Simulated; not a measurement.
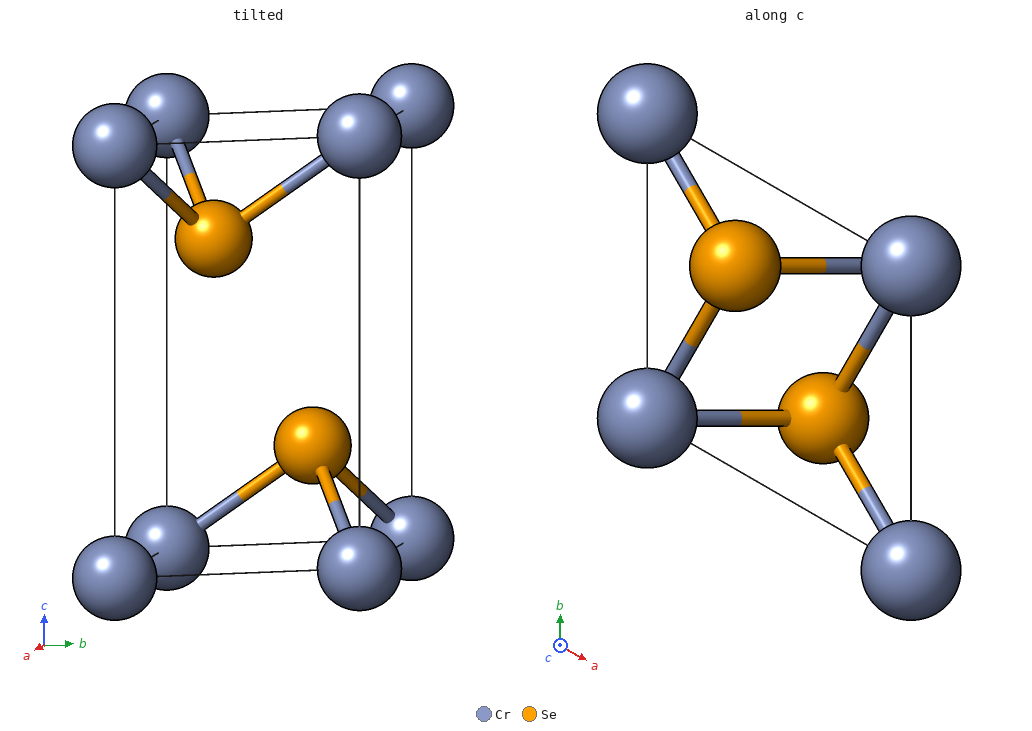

An orthographic ball-and-stick view of the structure, slightly off an axis and along the c axis. Atoms at the boundary of the conventional unit cell (the box) are drawn once for each face, edge or corner they touch.

CrSe2, cadmium iodide (CdI₂, 1T) type, space group P-3m1 (No. 164), a = 3.503 Å, b = 3.503 Å, c = 5.919 Å, α = 90.00°, β = 90.00°, γ = 120.00°. The starting point was a structure type filled with these elements by a generator (whether the compound takes this form wasn't checked). Earlier steps of the study, as a rule a relaxation of our own, may have changed the cell and positions, so they can lie some per cent off the listed ones. It went into a calculation with the program.

This one geometry was computed with an electronic-structure code (DFT, plane waves, PAW) at four levels of theory: PBE with spin-orbit coupling, r2SCAN, PBEsol and LDA.

**Which level gives the highest pressure at this volume, and what does that say about its equilibrium volume?**

Highest: PBE with spin-orbit coupling (0.1 GPa) and r2SCAN (0.2 GPa), which points to the largest equilibrium volume. Lowest, with the smallest volume: LDA (-7.0 GPa). Levels within 0.5 GPa of each other can't be told apart.

**How does the band gap change with the level of theory?**

All levels give a metal.

**Collect the results in a table.**

| level | cutoff (eV) | k-mesh of the run's cell | gap (eV) | pressure (GPa) | absolute moment (μB/atom) |
| --- | --- | --- | --- | --- | --- |
| PBE with spin-orbit coupling | 420 | 12×12×6 | metal | 0.1 | 1.05 |
| r2SCAN | 500 | 12×12×6 | metal | 0.2 | 1.18 |
| PBEsol | 420 | 12×12×6 | metal | -4.1 | 1.04 |
| LDA | 420 | 12×12×6 | metal | -7.0 | 0.99 |

Gaps are taken on the k-mesh or band path of each run.

Wall time of the runs with 3 atoms in the input: PBEsol single point, 8.9 s; LDA single point, 9 s; r2SCAN single point, 46 s; PBE single point with spin-orbit coupling, 86 s. They ran on 2 threads of Arm Neoverse V2. Launch command: `dft run input.yaml --threads 2 --pin off --max-ram 2662MiB --backend cpu --events-out ev --progress --plain --runs-dir out`. This isn't a like-for-like benchmark. The hosts were shared, and the program was a development build.
